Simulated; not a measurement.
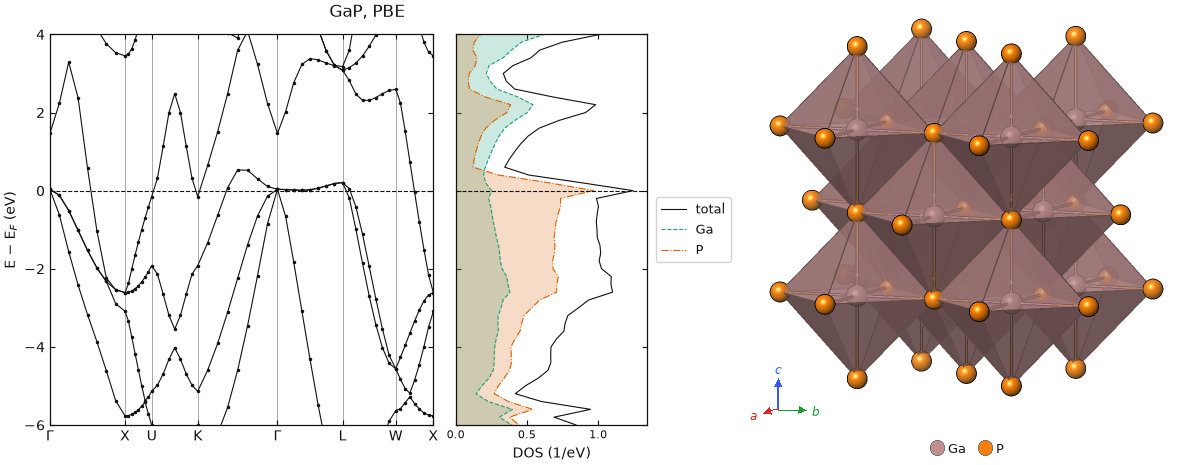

Band structure and density of states, beside the structure. Energies are counted from the Fermi level. The path runs straight from each named point to the next. The partial curves are projected on atomic shells.

System: GaP, space group Fm-3m (No. 225), 2 atoms in the cell.

```cif
data_structure
_symmetry_space_group_name_H-M 'P 1'
_symmetry_Int_Tables_number 1
_cell_length_a 3.6493
_cell_length_b 3.6493
_cell_length_c 3.6493
_cell_angle_alpha 60.000
_cell_angle_beta 60.000
_cell_angle_gamma 60.000
_cell_volume 34.37
loop_
_atom_site_label
_atom_site_type_symbol
_atom_site_fract_x
_atom_site_fract_y
_atom_site_fract_z
_atom_site_occupancy
Ga1 Ga 0.00000 0.00000 0.00000 1
P1 P 0.50000 0.50000 0.50000 1
```

Level of theory: DFT, PBE, all-electron LAPW, scalar-relativistic, no spin polarisation, 12×12×12 k mesh, Fermi-Dirac smearing of 0.05 eV.

Question: Is there a gap at the Fermi level?

Answer: A metal: bands cross the Fermi level along this path.

Question: What is the density of states at the Fermi level?

Answer: The density of states at the Fermi level is about 1 per eV and cell (mean within 0.25 eV), or 0.52 per atom.

Question: What carries the states at the Fermi level?

Answer: By projected weight, the states within 0.3 eV of the Fermi level are P (75 %) and Ga (25 %).

Timing: the run behind this (2 atoms in its input) needed 5 s (wall time) on one thread (processor not recorded). The program was a development build.
